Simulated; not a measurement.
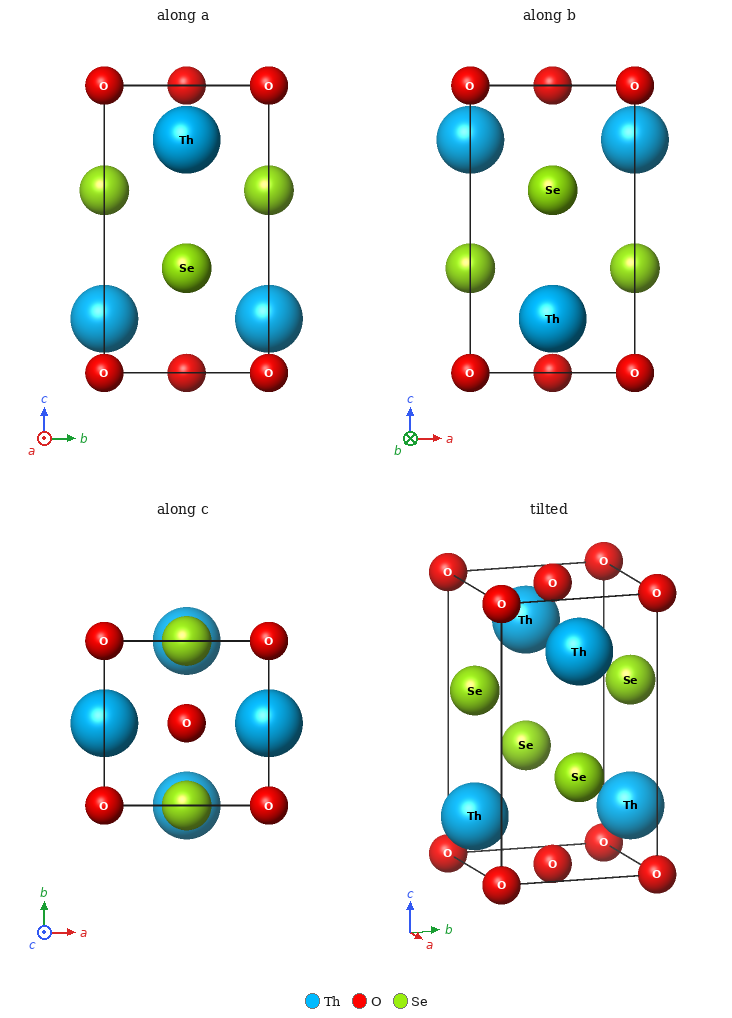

Structure drawing (spheres-only), viewed along the a axis, along the b axis, along the c axis and slightly off an axis. Lines trace the edges of the conventional unit cell.

Lattice parameters: a = 3.993 Å, b = 3.993 Å, c = 6.975 Å, α = 90.00°, β = 90.00°, γ = 90.00°. Put a along x and b in the xy plane.

**Express the structure as a POSCAR file, with free fractional coordinates to two decimals.**

```
Th O Se
1.0
     3.993    0.000    0.000
     0.000    3.993    0.000
     0.000    0.000    6.975
Th O Se
2 2 2
Direct
  0.50 0.00 0.19
  0.00 0.50 0.81
  0.00 0.00 0.00
  0.50 0.50 0.00
  0.50 0.00 0.64
  0.00 0.50 0.36
```

Origin of the cell: a structure type known for this compound. It was relaxed at fixed volume with the program, DFT PBEsol, scalar-relativistic, plane waves, PAW.

Timing: a run of the PBEsol fixed-volume relaxation behind this (6 atoms in its input) took 15 s on 4 threads of Arm Neoverse V1. The host was shared, so the time is rough. The program was a development build.
